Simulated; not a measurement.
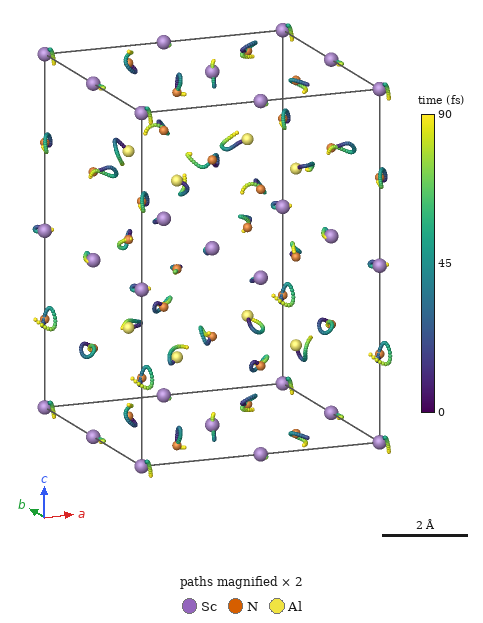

Molecular dynamics of a 32-atom cell of ScAlN$_{2}$, 90 fs long. Dots mark each atom's position at evenly spaced times, coloured by time; spheres stand at the starting positions. The excursions are magnified 2 times. Seen slightly off an axis in the simulation cell.

Theory: DFT, PBEsol, plane waves, PAW. Settings: plane-wave cutoff 420 eV; k-point mesh 2 × 2 × 2; Fermi-Dirac smearing 0.069 eV; Nosé-Hoover thermostat (NVT); set temperature 800 K; time step 3 fs.

Input
```yaml
crystal:
  lattice:
    - [6.0892170864, 0.0, 0.0]
    - [0.0, 6.0892170864, 0.0]
    - [0.0, 0.0, 8.6379615708]
  atoms:
    - { symbol: Sc, position: [0.0, 0.0, 0.0] }
    - { symbol: "N", position: [0.0, 0.0, 0.25] }
    - { symbol: Al, position: [0.25, 0.25, 0.25] }
    - { symbol: "N", position: [0.25, 0.25, 0.0] }
    - { symbol: Sc, position: [0.0, 0.0, 0.5] }
    - { symbol: "N", position: [0.0, 0.0, 0.75] }
    - { symbol: Al, position: [0.25, 0.25, 0.75] }
    - { symbol: "N", position: [0.25, 0.25, 0.5] }
    - { symbol: Sc, position: [0.0, 0.5, 0.0] }
    - { symbol: "N", position: [0.0, 0.5, 0.25] }
    - { symbol: Al, position: [0.25, 0.75, 0.25] }
    - { symbol: "N", position: [0.25, 0.75, 0.0] }
    - { symbol: Sc, position: [0.0, 0.5, 0.5] }
    - { symbol: "N", position: [0.0, 0.5, 0.75] }
    - { symbol: Al, position: [0.25, 0.75, 0.75] }
    - { symbol: "N", position: [0.25, 0.75, 0.5] }
    - { symbol: Sc, position: [0.5, 0.0, 0.0] }
    - { symbol: "N", position: [0.5, 0.0, 0.25] }
    - { symbol: Al, position: [0.75, 0.25, 0.25] }
    - { symbol: "N", position: [0.75, 0.25, 0.0] }
    - { symbol: Sc, position: [0.5, 0.0, 0.5] }
    - { symbol: "N", position: [0.5, 0.0, 0.75] }
    - { symbol: Al, position: [0.75, 0.25, 0.75] }
    - { symbol: "N", position: [0.75, 0.25, 0.5] }
    - { symbol: Sc, position: [0.5, 0.5, 0.0] }
    - { symbol: "N", position: [0.5, 0.5, 0.25] }
    - { symbol: Al, position: [0.75, 0.75, 0.25] }
    - { symbol: "N", position: [0.75, 0.75, 0.0] }
    - { symbol: Sc, position: [0.5, 0.5, 0.5] }
    - { symbol: "N", position: [0.5, 0.5, 0.75] }
    - { symbol: Al, position: [0.75, 0.75, 0.75] }
    - { symbol: "N", position: [0.75, 0.75, 0.5] }
kpoints:
  mp_grid: { grid: [2, 2, 2] }
hamiltonian:
  xc: pbesol
scf:
  occupations: { method: fermi_dirac, width: 0.069 }
md:
  ensemble: nvt_nose_hoover
  temperature: 800
  timestep: 3.0
  n_steps: 30
  initial_velocities: maxwell_boltzmann
  seed: 6846
```

Run as
```bash
dft run input.yaml --threads 4 --pin off --max-ram 3686MiB --backend cpu --events-out ev --progress --plain --runs-dir out
```

Describe the motion.

In the second half of the run the atoms are, in the root-mean-square, this far from where they began (common drift taken out): Al 0.20 Å, N 0.15 Å, Sc 0.11 Å. The run lasts only 90 fs, too short to tell vibration from diffusion. The mean temperature in the second half is 461 K (standard deviation 84 K). That is still far from the set 800 K: the thermostat hasn't settled it within this run. The potential energy still changes at the end, so equilibrium isn't shown. The potential energy in the second half lies on average 52.9 meV per atom above the first frame.

The run took 4.1 min on 4 threads of Intel(R) Xeon(R) Processor @ 2.50GHz (Skylake/Cascade Lake), on a shared host, peak memory 1.5 GiB.
